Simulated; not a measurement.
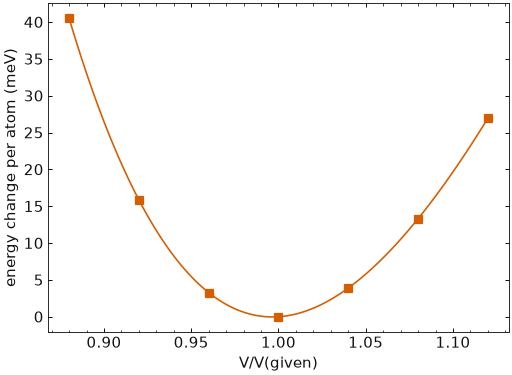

The figure shows the energy change per atom against V/V(given).

Method: plane-wave DFT, scalar-relativistic PAW made under PBE with cores redone for the functional, no dispersion; the given relaxed cell is scaled uniformly, energy at zero smearing counts from the unscaled cell, pressure at the given Fermi-Dirac smearing is positive in compression. Level: revPBE, no spin polarisation.

**For which of these solids was it computed?**
A. Fe, Fd-3m (No. 227), 14.8 Å³/atom
B. Sn, P6_3/mmc (No. 194), 28.5 Å³/atom
C. Tl, P6_3/mmc (No. 194), 32.8 Å³/atom

C, Tl: energy change per atom from 0.00 meV to 40.53 meV, V0 32.72 Å³/atom, B0 22.2 GPa. The others give: Fe, energy change per atom from 0 meV to 118 meV, V0 14.72 Å³/atom, B0 147 GPa; Sn, energy change per atom from 0.00 meV to 75.70 meV, V0 28.58 Å³/atom, B0 43.3 GPa.

For Fe, limits of the calculation: held non-magnetic: a magnetic state may lie lower.

Cost: 21 timed runs behind this (revPBE equation of state; inputs of 2 to 4 atoms) took 1.4 to 4.2 s of wall time each (median 2.9 s), on 2 threads of Arm Neoverse V1 (where recorded). Some hosts were shared with other jobs. The program was a development build.
